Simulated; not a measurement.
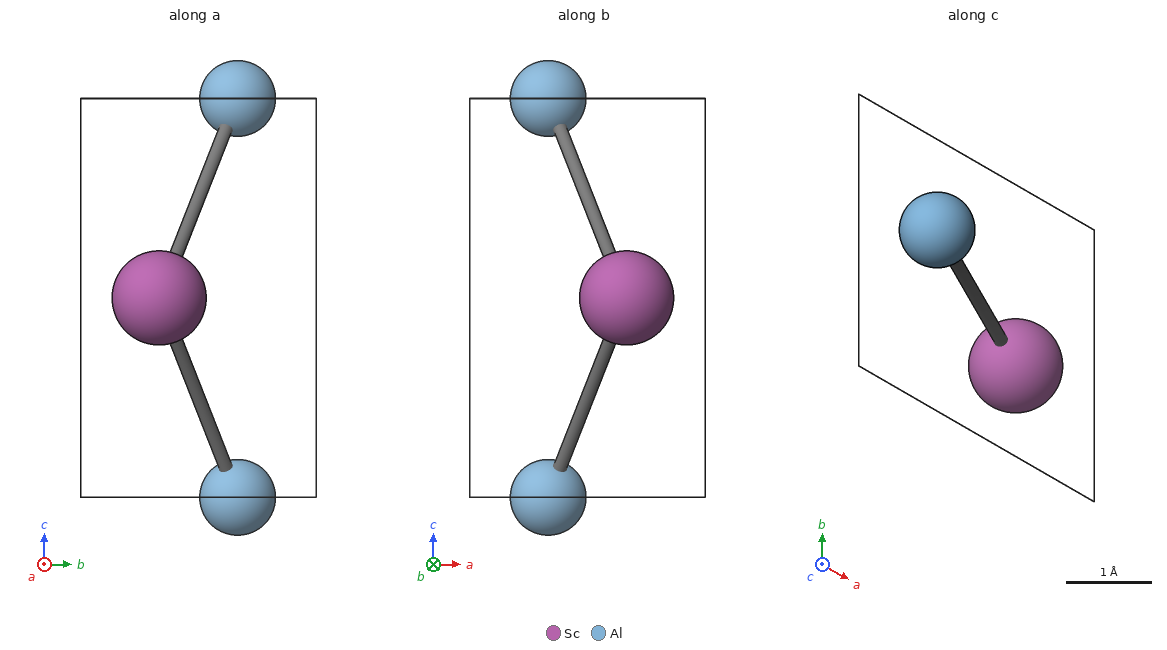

Ball-and-stick drawing of the structure, looking along the a axis, along the b axis and along the c axis. The lines enclose the conventional unit cell; boundary atoms appear with their images.

Lattice parameters: a = 3.202 Å, b = 3.202 Å, c = 4.699 Å, α = 90.00°, β = 90.00°, γ = 120.00°.

### Turn the picture into a table of Wyckoff sites.

Space group P-6m2 (No. 187).
```json
{"atom": "Sc", "site": "1f", "x": "0.6667", "y": "0.3333", "z": "0.5000"}
{"atom": "Al", "site": "1c", "x": "0.3333", "y": "0.6667", "z": "0.0000"}
```

The model was built from a structure type filled with these elements by a generator (whether the compound takes this form wasn't checked). Earlier steps of the study, as a rule a relaxation of our own, may have changed the cell and positions, so they can lie some per cent off the listed ones. It was run through an electronic-structure code as a DFT input.

Timing: the PBE single point behind this (2 atoms in its input) took 4.8 s on one thread of AMD EPYC 7R43 (Zen 3), with a peak memory of 0.35 GiB. The host was shared, so the time is rough. The program was a development build.
